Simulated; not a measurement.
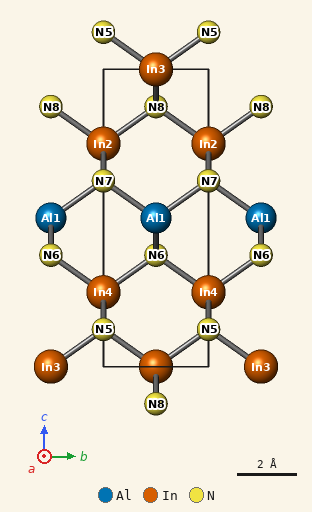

This is the input geometry for a relaxation of solid AlIn₃N₄ (a generated structure, set up in P-4m2) (coarse preliminary run). Style: ball-and-stick. Shown: the cell of the calculation, along the a axis.

The calculation used DFT PBE, scalar-relativistic, plane waves, PAW.

Input
```yaml
crystal:
  lattice:
    - [3.61195885, 0.0, 0.0]
    - [0.0, 3.61195885, 0.0]
    - [0.0, 0.0, 10.21616237]
  atoms:
    - { symbol: Al, position: [0.5, 0.5, 0.5] }
    - { symbol: In, position: [0.0, 0.0, 0.75] }
    - { symbol: In, position: [0.5, 0.5, 0.0] }
    - { symbol: In, position: [0.0, 0.0, 0.25] }
    - { symbol: "N", position: [0.5, 0.0, 0.125] }
    - { symbol: "N", position: [0.0, 0.5, 0.375] }
    - { symbol: "N", position: [0.5, 0.0, 0.625] }
    - { symbol: "N", position: [0.0, 0.5, 0.875] }
basis:
  ecutwfc: 420
kpoints:
  mp_grid: { grid: [6, 6, 2] }
hamiltonian:
  xc: pbe
scf:
  occupations: { method: gaussian, width: 0.1 }
  lower_state_search: "off"
output:
  forces: true
  stress: true
  eigenvalues: true
relax:
  adjacent_minimum: "off"
  f_tol: 0.04
  max_steps: 70
  cell: { stress_tol: 0.4 }
```

Run as
```bash
dft run input.yaml --threads 1 --pin off --max-ram 2560MiB --backend cpu --events-out ev --progress --plain --runs-dir out
```

Question: What does the optimiser find from here?

Answer: The energy falls by 187 meV per atom in 4 accepted moves (5 points after the start). The largest force component goes from 2.1 to 0.0042 eV/Å. Pressure: −11.59 GPa at the start and −0.26 GPa at the end. The SCF was repeated once at an unchanged geometry on a basis and grid sized afresh for the cell, which shifted the energy by 2.7 meV per atom at most. The largest moves relative to the cell, 0.29 Å, are those of N6 and N7. N7 goes along −c. By element the largest moves are N 0.29 Å, In 0.18 Å. Al stays in place. Cell: a = b 3.612 → 3.446 Å (−4.6 %), c 10.216 → 9.809 Å (−4.0 %). Volume −12.6 %. Near-neighbour distances that change, for instance: Al1–N6 2.212 → 1.961 Å, In2–N8 2.212 → 2.169 Å, In2–N7 2.212 → 2.179 Å. Among the angles between lasting bonds that change: N6–Al1–N6 109.5° → 122.9°, Al1–N7–Al1 109.5° → 122.9°, N6–Al1–N7 109.5° → 103.2°. The space group stays P-4m2 (No. 115). The run took 22 s on 1 thread of AMD EPYC 9R45 96-Core Processor (Zen 5), on a shared host, peak memory 0.43 GiB.

Final geometry:

```
CELL_PARAMETERS angstrom
3.44562 0.00000 0.00000
0.00000 3.44562 0.00000
0.00000 0.00000 9.80850
ATOMIC_POSITIONS crystal
Al 0.50000 0.50000 0.50000
In 0.00000 0.00000 0.73150
In 0.50000 0.50000 0.00000
In 0.00000 0.00000 0.26850
N 0.50000 0.00000 0.13417
N 0.00000 0.50000 0.40452
N 0.50000 0.00000 0.59548
N 0.00000 0.50000 0.86583
```

After the run, drawn alike:

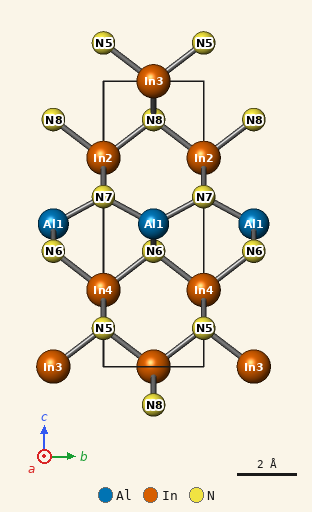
